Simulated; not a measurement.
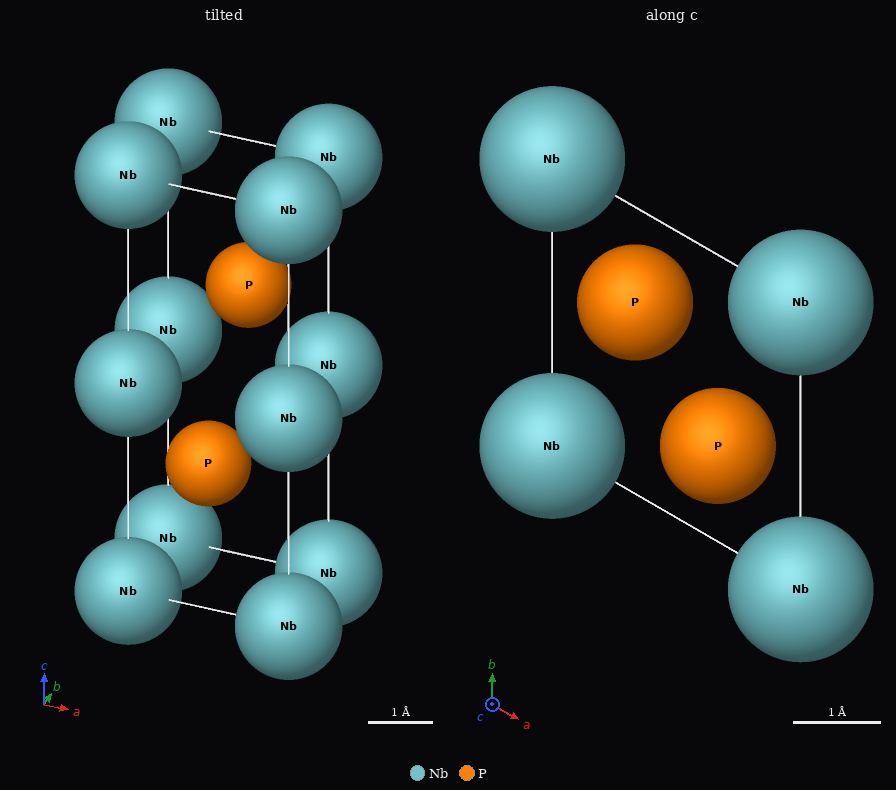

We look at a spheres-only model of the crystal slightly off an axis and along the c axis. The frame is the conventional unit cell; atoms at its boundary are shown with their periodic copies. Cell: a = 3.31 Å, b = 3.31 Å, c = 6.72 Å, α = 90.00°, β = 90.00°, γ = 120.00°.

Provenance: a structure type filled with these elements by a generator (whether the compound takes this form wasn't checked). Earlier steps of the study, as a rule a relaxation of our own, may have changed the cell and positions, so they can lie some per cent off the listed ones. It was run through an electronic-structure code as a DFT input.

Give a description of the structure.

It has the composition NbP. The atoms follow space group P6_3/mmc (No. 194); the Bravais lattice is primitive hexagonal. The arrangement is known as nickel arsenide (NiAs) type. The cell has 4 atoms, namely 2 Nb, 2 P. The coordination shell of Nb holds six P in a distorted octahedral arrangement at about 2.5 Å. P sits among six Nb in a trigonal prismatic arrangement at about 2.5 Å. Some metal-metal contacts may not be counted.

The calculation used an electronic-structure code, DFT PBE, scalar-relativistic, plane waves, PAW, with wavefunction cutoff 420 eV, an 18×18×8 mesh of k-points, Gaussian smearing of 0.1 eV, no spin polarisation.

What is the electronic character?

No gap: in this calculation bands cross the Fermi level.

How charged are the atoms, by the Bader scheme?

Nb +1.20 e; P -1.20 e.

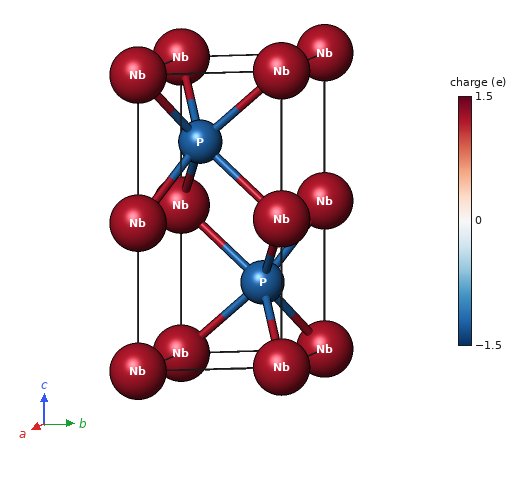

The atoms coloured by those charges. The run's cell of 4 atoms is drawn.

Is this an equilibrium geometry for the method given?

Yes. All forces vanish to within 0.01 eV/Å. The pressure is 0.0 GPa, close to zero.

Time and hardware: the PBE single point behind this (4 atoms in its input) took 62 s of wall time on one thread of Arm Neoverse V1, with a peak memory of 0.58 GiB. The command was `dft run input.yaml --threads 1 --pin off --max-ram 3072MiB --backend cpu --events-out ev --progress --plain --runs-dir out`. The host was shared with other jobs. The program was a development build.
